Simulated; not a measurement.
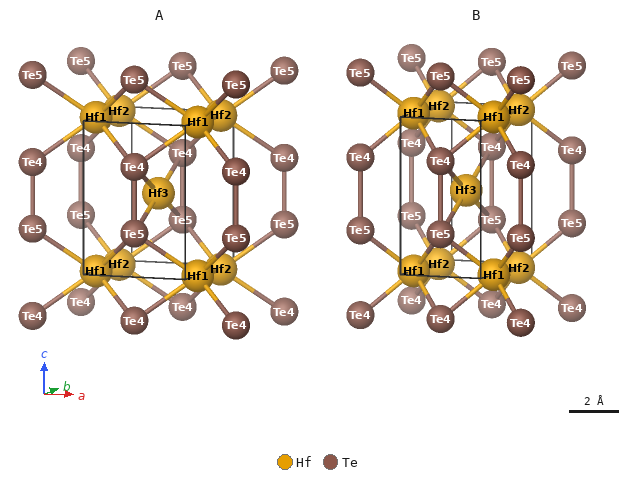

Two geometries of solid Hf₃Te₂ (a generated structure, set up in Pmmm) (coarse preliminary run), drawn at one scale. One is the start of a relaxation, the other its converged end. Style: ball-and-stick. Shown: the cell of the calculation, slightly off an axis.

Computed with DFT PBE, scalar-relativistic, plane waves, PAW. Set-up: plane-wave cutoff 420 eV; k-point mesh 4 × 4 × 4; occupations gaussian; smearing width 0.1 eV; no spin polarisation; cell and atoms relaxed; force threshold 0.04 eV/Å; at most 70 steps.

> Which geometry has the lower energy?

Structure B is the relaxed one. The largest moves relative to the cell, 0.096 Å, are those of Te4 and Te5. Te5 goes along −c. Largest moves by element: Te 0.096 Å, Hf 0.014 Å. Cell: a 4.523 → 3.567 Å (−21.1 %), b 5.286 → 5.605 Å (+6.0 %), c 6.382 → 6.545 Å (+2.6 %). Volume −14.2 %. Some distances before and after: Te4–Te4 4.523 → 3.567 Å, Hf1–Te4 3.206 → 2.892 Å, Te4–Te5 2.766 → 3.029 Å, Hf3–Te4 2.983 → 3.185 Å. Among the angles between lasting bonds that change: Te4–Hf1–Te4 89.7° → 76.2°, Te4–Hf1–Te5 129.2° → 120.0°, Te4–Hf1–Te5 68.7° → 74.9°. The space group stays Pmmm (No. 47). After 6 accepted moves (7 points after the start) the energy has fallen by 438 meV per atom. Largest force component: 3 eV/Å at the start, 0.038 eV/Å at the end. Pressure: −4.12 GPa at the start and −0.10 GPa at the end. At 1 point the geometry stayed and the basis and grid were re-selected for the new cell (energy shift of 0.2 meV per atom at most each time). The run took 87 s on 1 thread of Intel(R) Xeon(R) 6975P-C (Granite Rapids), with other jobs on the host, peak memory 0.59 GiB.
